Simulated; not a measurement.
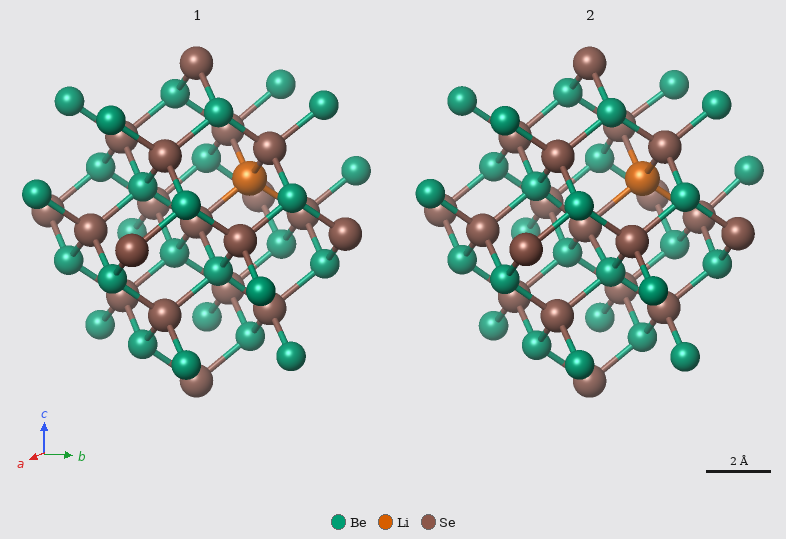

Two geometries of a defect cell of composition Be₃₁LiSe₃₂ (cell charge +1), drawn at one scale. One is the start of a relaxation, the other its converged end. The picture is a ball-and-stick view of the atoms within 5.8 Å of the atom that moves most (axes of the cell of the calculation (origin shifted)), seen slightly off an axis.

All numbers below come from DFT, PBEsol, PAW, plane waves. Settings: plane-wave cutoff 420 eV; k-point mesh 1 × 1 × 1; mesh shifted by (0.25, 0.25, 0.25); collinear spin; atoms relaxed in a fixed cell; force threshold 0.03 eV/Å; at most 80 steps.

Which geometry has the lower energy?

Structure 2 is the relaxed one. The energy falls by 0.734 eV per cell of the calculation in 3 geometry steps. The largest force component goes from 1.1 to 0.024 eV/Å. The atom that moves furthest is a Se atom (0.19 Å along [1 −1 −1]). By element the largest moves are Se 0.19 Å, Be 0.07 Å, Li 0.01 Å. The cell stays as it was. Some distances before and after: Li–Se 2.211 → 2.392 Å, Li–Se 2.201 → 2.336 Å, Be–Se 2.147 → 2.222 Å, Be–Se 2.295 → 2.226 Å. Among the angles between lasting bonds that change: Be–Se–Li 111.0° → 105.4°, Be–Se–Li 111.4° → 105.9°, Se–Be–Se 110.4° → 105.2°.

Limits of the set-up: the cell is charged, on a uniform background, and energies carry no finite-size correction.

Time and hardware: the PBEsol relaxation behind this (64 atoms in its input) needed 7.6 s (wall time) on one NVIDIA GB300 GPU, with 8 threads of Arm Neoverse V2. Command: `dft run in.yaml --threads 8 --pin off --max-ram 118750MiB --runs-dir r --events-out ev --progress --plain --backend cuda --devices 0,`. The host was shared with other jobs. The program was a development build.
